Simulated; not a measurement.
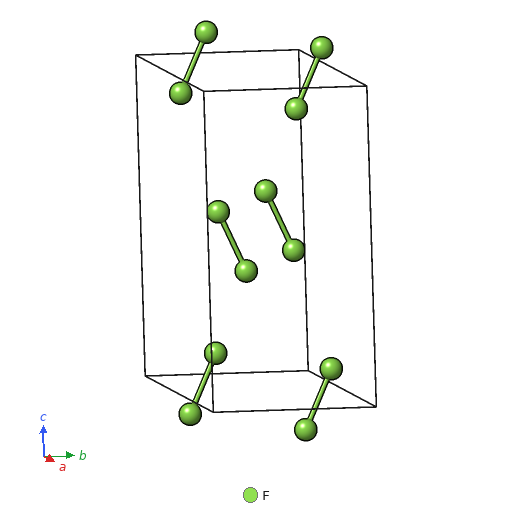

System: F, space group C2/c (No. 15). The picture shows the conventional cell.

The given structure:
```cif
data_structure
_symmetry_space_group_name_H-M 'P 1'
_symmetry_Int_Tables_number 1
_cell_length_a 3.4845
_cell_length_b 3.4845
_cell_length_c 6.8057
_cell_angle_alpha 96.062
_cell_angle_beta 96.062
_cell_angle_gamma 61.451
_cell_volume 72.04
loop_
_atom_site_label
_atom_site_type_symbol
_atom_site_fract_x
_atom_site_fract_y
_atom_site_fract_z
_atom_site_occupancy
F1 F 0.92178 0.58579 0.09398 1
F2 F 0.41421 0.07822 0.40602 1
F3 F 0.07822 0.41421 0.90602 1
F4 F 0.58579 0.92178 0.59398 1
```

Input of one of the runs behind the figure:
```
crystal:
  lattice:
    - [2.9499994589, -1.7562493118, 0.1699267977]
    - [2.9499994589, 1.7562493118, 0.1699267977]
    - [-1.2066028385, 0.0, 6.604413595]
  atoms:
    - { symbol: F, position: [0.9217777019, 0.5857884117, 0.0939778158] }
    - { symbol: F, position: [0.4142115883, 0.0782222981, 0.4060221842] }
    - { symbol: F, position: [0.0782222981, 0.4142115883, 0.9060221842] }
    - { symbol: F, position: [0.5857884117, 0.9217777019, 0.5939778158] }
hamiltonian:
  xc: pbesol
  pseudopotentials:
    kind: paw
    paw:
      F: "pseudopotentials/F.paw"
basis:
  ecutwfc: 420
  fft_grid_basis: typed
kpoints:
  mp_grid: { grid: [9, 9, 4], shift: [0, 0, 0] }
magnetization:
  spin_polarized: false
scf:
  occupations: { method: fermi_dirac, width: 0.05 }
  lower_state_search: "off"
output:
  stress: true
```

Computed with an electronic-structure code: plane-wave DFT, scalar-relativistic PAW made under PBE with cores redone for the functional, no dispersion; the given relaxed cell is scaled uniformly, energy at zero smearing counts from the unscaled cell, pressure at the given Fermi-Dirac smearing is positive in compression. Level: PBEsol, no spin polarisation.

```csv
setting,value
wave cutoff,420 eV
smearing width,0.05 eV
k mesh,9×9×4
```

V(given) is 18.01 Å³/atom.

Describe the result: the energy change per atom against V/V(given). The V/V(given) takes the values 0.88, 0.92, 0.96, 1.00, 1.04, 1.08, 1.12.

A third-order Birch–Murnaghan fit gives V0 = 18.02 Å³/atom, B0 = 38.5 GPa and B′ = 4.0. The energy change per atom is 39.02 meV at V/V(given) 0.88 and 25.44 meV at 1.12; the lowest computed point is at V/V(given) 1.00 (0.00 meV).

```csv
V/V(given),energy change per atom (meV)
0.88,39.02
0.92,16.24
0.96,3.87
1.00,0.00
1.04,3.14
1.08,11.95
1.12,25.44
```

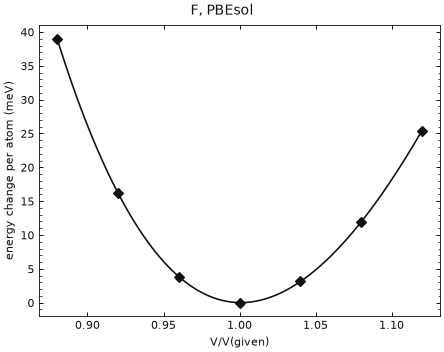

Caveats: bonds stretch with the cell, so the curve is stiffer than the relaxed crystal.

Run times: 7 timed runs behind this (PBEsol equation of state; inputs of 4 atoms) took 2.4 to 3.7 s of wall time each (median 2.6 s), on 2 threads of Arm Neoverse V1. The hosts were shared, so the times are rough. The program was a development build.
